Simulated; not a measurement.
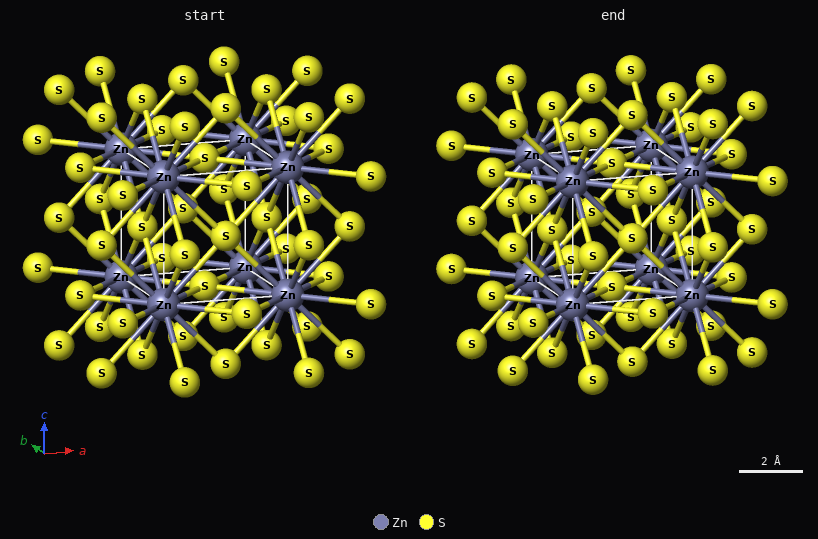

The structure of a crystal of ZnS$_{3}$ (built on the Cu3Au (L1_2)_221 type) (coarse preliminary run) before (left) and after (right) a relaxation, at one scale.

Style: ball-and-stick. Shown: the cell of the calculation, slightly off an axis.

Case: Cu3Au (L1_2) type (Pm-3m, No. 221).

Level of theory: DFT PBE, scalar-relativistic, plane waves, PAW. (plane-wave cutoff 420 eV; k-point mesh 4 × 4 × 4; occupations gaussian; smearing width 0.1 eV; no spin polarisation; cell and atoms relaxed; force threshold 0.04 eV/Å; at most 70 steps)

Q: Summarise the run.

A: The atoms keep their places relative to the cell (all moves are under 0.005 Å). Cell: a = b = c 4.226 → 4.074 Å (−3.6 %). Volume −10.4 %. Near-neighbour distances that change, for instance: S–Zn 2.988 → 2.881 Å. The space group stays Pm-3m (No. 221). Over 3 accepted moves (4 points after the start) the energy falls by 41.8 meV per atom. All forces vanish by symmetry, so only the cell relaxes. The pressure goes from −6.19 to −0.02 GPa. At 1 point the geometry stayed and the basis and grid were re-selected for the new cell (energy shift of 0.3 meV per atom at most each time).

Limits of the set-up: the k-point mesh may be coarse for a cell with partly filled bands.

Time and hardware: the PBE cell relaxation behind this (4 atoms in its input) took 3.5 s of wall time on one thread of Intel Xeon 6975P-C (Granite Rapids), with a peak memory of 0.37 GiB. The command was `dft run input.yaml --threads 1 --pin off --max-ram 2560MiB --backend cpu --events-out ev --progress --plain --runs-dir out`. The host was shared with other jobs. The program was a development build.
